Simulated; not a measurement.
SiC3

Input

```
crystal:
  lattice:
    - [-4.004392, -4.054202, 0.010956]
    - [-0.010885, 4.054131, 4.004354]
    - [-3.99125, 4.051954, -3.991352]
  atoms:
    - { symbol: C, position: [0.4917584764, 0.0064278885, 0.0090881643] }
    - { symbol: C, position: [0.0143329228, 0.027287475, 0.0168983682] }
    - { symbol: C, position: [0.8471437467, 0.1840700557, 0.6824858035] }
    - { symbol: C, position: [0.6414222774, 0.3034685422, 0.3238964807] }
    - { symbol: C, position: [0.4709792446, 0.4839207908, 0.01690884] }
    - { symbol: C, position: [0.0119764697, 0.4863230106, 0.9841861293] }
    - { symbol: C, position: [0.3142411785, 0.6511844944, 0.6824897145] }
    - { symbol: C, position: [0.6624754648, 0.8357519305, 0.2994281465] }
    - { symbol: C, position: [0.1947964548, 0.8568236657, 0.3239028671] }
    - { symbol: C, position: [0.3283755453, 0.1698913021, 0.9508718175] }
    - { symbol: C, position: [0.8383548615, 0.1795333712, 0.9187773295] }
    - { symbol: C, position: [0.6677790281, 0.2974289422, 0.559623144] }
    - { symbol: C, position: [0.1519923283, 0.346337357, 0.6258242519] }
    - { symbol: C, position: [0.5095440324, 0.5105820557, 0.2441025682] }
    - { symbol: C, position: [0.3187760149, 0.6600054511, 0.9187870898] }
    - { symbol: C, position: [0.2008788123, 0.8305299206, 0.5596352213] }
    - { symbol: C, position: [0.4965623149, 0.0016709597, 0.2300480737] }
    - { symbol: C, position: [0.9876669943, 0.9887095079, 0.2441031227] }
    - { symbol: Si, position: [0.3349374855, 0.1633759806, 0.6833960887] }
    - { symbol: Si, position: [0.1808497394, 0.3174190549, 0.3627465258] }
    - { symbol: Si, position: [0.855859463, 0.6424544456, 0.6257292785] }
    - { symbol: Si, position: [0.9880648258, 0.5101811245, 0.2403883827] }
    - { symbol: Si, position: [0.8269158915, 0.6713426639, 0.930321351] }
    - { symbol: Si, position: [0.6491239406, 0.8491730652, 0.5662237885] }
basis:
  ecutwfc: 420
kpoints:
  mp_grid: { grid: [7, 7, 5] }
hamiltonian:
  xc: pbesol
scf:
  occupations: { method: gaussian, width: 0.02 }
  n_extra_bands: 12
output:
  forces: true
  stress: true
  eigenvalues: true
  populations: true
  dos:
    method: { smearing: { sigma: 0.1, scheme: gaussian } }
    projected: true
    de: 0.02
  write_density: true
  write_potential: true
  elf: true
  volumetric_format: npy
```

Run with:

```sh
dft run input.yaml --threads 4 --pin off --max-ram 9216MiB --backend cpu --events-out ev --progress --plain --runs-dir out
```

Below, planes, directions and counts refer to the conventional cell (a = 9.88 Å, b = 5.68 Å, c = 6.95 Å, α = 90.00°, β = 90.81°, γ = 90.00°).

Space group Cm (the run itself found P1); a generated structure, not necessarily the stable one.

The calculation used DFT PBEsol, scalar-relativistic, plane waves, PAW.

### What will maps of the valence pseudo-density and electron localisation function show?

C–C (1.54 Å): ρ is about 1.7 e/Å³ halfway; the ELF peaks at about 0.95 between the atoms: localised, covalent bonding.
Si–Si (2.07 Å): the density is about 0.89 e/Å³ at the midpoint; the ELF peaks at about 1 between the atoms (localised, covalent bonding).
C–C (1.66 Å): ρ is about 1.3 e/Å³ halfway; the ELF peaks at about 0.95 between the atoms: a shared electron pair.

### Does the calculation make it a metal, or give it a gap?

It is gapped, with a Kohn–Sham gap of 0.59 eV on the k-point mesh, an upper bound to the gap of this method.

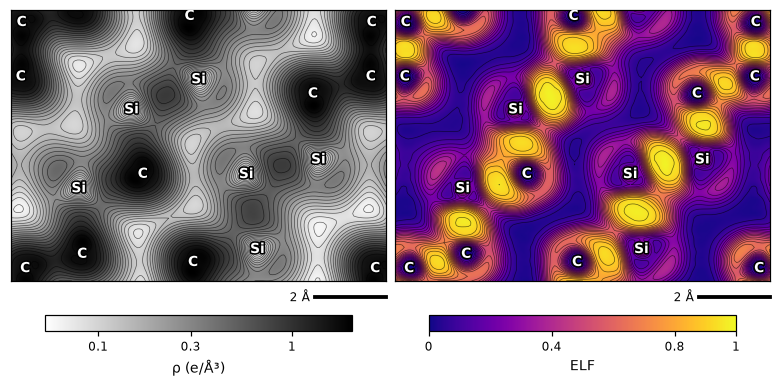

Computed valence pseudo-density and electron localisation function on the (010) plane of the conventional cell, in this order. 

The density is the valence pseudo-density of a PAW calculation; it isn't the true density close to the nuclei.

Time and hardware: the PBEsol single point behind this (24 atoms in its input) took 69 s of wall time on 4 threads of Arm Neoverse V2, with a peak memory of 1.2 GiB. The host was shared, and the program was a development build.
